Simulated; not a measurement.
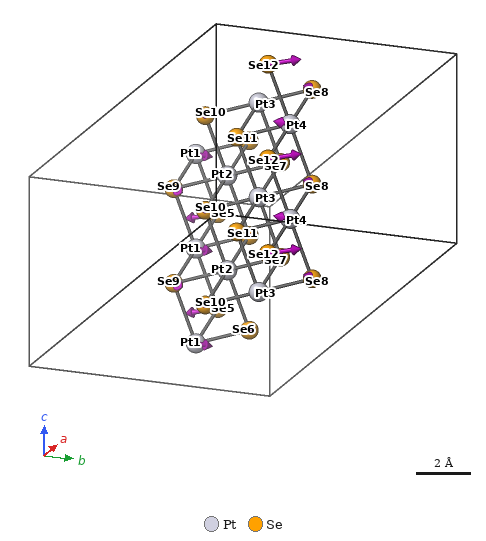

A relaxation of a wire of composition PtSe2. The starting structure is drawn; purple arrows show the displacements (the part carried along by the change of the cell is left out), 5 times their true length.

A ball-and-stick model of the 2 repeat of the cell, with the vacuum cut short, seen from a free direction.

Case: zigzag ribbon, 4 formula units a period, edge spins parallel.

Level of theory: DFT PBE, scalar-relativistic, plane waves, PAW.

Input file:
```yaml
crystal:
  lattice:
    - [20.9, 0.0, 0.0]
    - [0.0, 11.9, 0.0]
    - [0.0, 0.0, 3.7484152507]
  atoms:
    - { symbol: Pt, position: [0.2670175002, 0.5, 0.0] }
    - { symbol: Pt, position: [0.4223391667, 0.5, 0.5] }
    - { symbol: Pt, position: [0.5776608333, 0.5, 1.0] }
    - { symbol: Pt, position: [0.7329824998, 0.5, 0.5] }
    - { symbol: Se, position: [0.2152436113, 0.6099197191, 0.5], spin: 1.0 }
    - { symbol: Se, position: [0.3705652779, 0.6099197191, 0.0] }
    - { symbol: Se, position: [0.5258869444, 0.6099197191, 0.5] }
    - { symbol: Se, position: [0.681208611, 0.6099197191, 1.0] }
    - { symbol: Se, position: [0.318791389, 0.3900802809, 0.5] }
    - { symbol: Se, position: [0.4741130556, 0.3900802809, 1.0] }
    - { symbol: Se, position: [0.6294347221, 0.3900802809, 0.5] }
    - { symbol: Se, position: [0.7847563887, 0.3900802809, 1.0], spin: 1.0 }
basis:
  ecutwfc: 420
kpoints:
  mp_grid: { grid: [1, 1, 14] }
hamiltonian:
  xc: pbe
scf:
  occupations: { method: gaussian, width: 0.05 }
output:
  forces: true
  stress: true
  eigenvalues: true
  populations: true
  write_density: true
  write_potential: true
  elf: true
  volumetric_format: npy
magnetization:
  spin_polarized: true
relax:
  adjacent_minimum: "off"
  f_tol: 0.02
  max_steps: 45
  cell: { fix: [a, b, alpha, beta, gamma], stress_tol: 0.03 }
```

Run as
```bash
dft run input.yaml --threads 4 --pin off --max-ram 11264MiB --backend cpu --events-out ev --progress --plain --runs-dir out
```

Question: Which element moves most?

Answer: Selenium: up to 0.28 Å, against 0.15 Å for platinum.

Question: What did the optimiser do to the structure, and how much energy did it gain?

Answer: The energy falls by 0.322 eV per cell of the calculation in 6 accepted moves (7 points after the start). Largest force component: 1.3 eV/Å at the start, 0.0034 eV/Å at the end. At 1 point the geometry stayed and the basis and grid were re-selected for the new cell (energy shift of 0.6 meV per cell of the calculation at most each time). The largest moves relative to the structure's centre, 0.28 Å, are those of Se5 and Se12. Largest moves by element: Se 0.28 Å, Pt 0.15 Å. Along the periodic axis the drawn cell goes c 7.497 → 7.407 Å (−1.2 %). Among the contacts that change: Pt1–Se5 2.529 → 2.442 Å, Pt1–Se6 2.529 → 2.481 Å, Pt2–Se9 2.529 → 2.553 Å, Pt2–Se6 2.529 → 2.505 Å. Among the angles between lasting bonds that change: Se5–Pt1–Se9 180.0° → 169.7°, Se5–Pt1–Se6 95.7° → 105.4°, Se5–Pt1–Se5 95.7° → 98.6°. The program noted that the starting moments weren't kept.

Timing: the PBE cell relaxation behind this (12 atoms in its input) took 5.4 min of wall time on 4 threads of Intel Xeon 6975P-C (Granite Rapids), with a peak memory of 3.3 GiB. The host was shared, and the program was a development build.
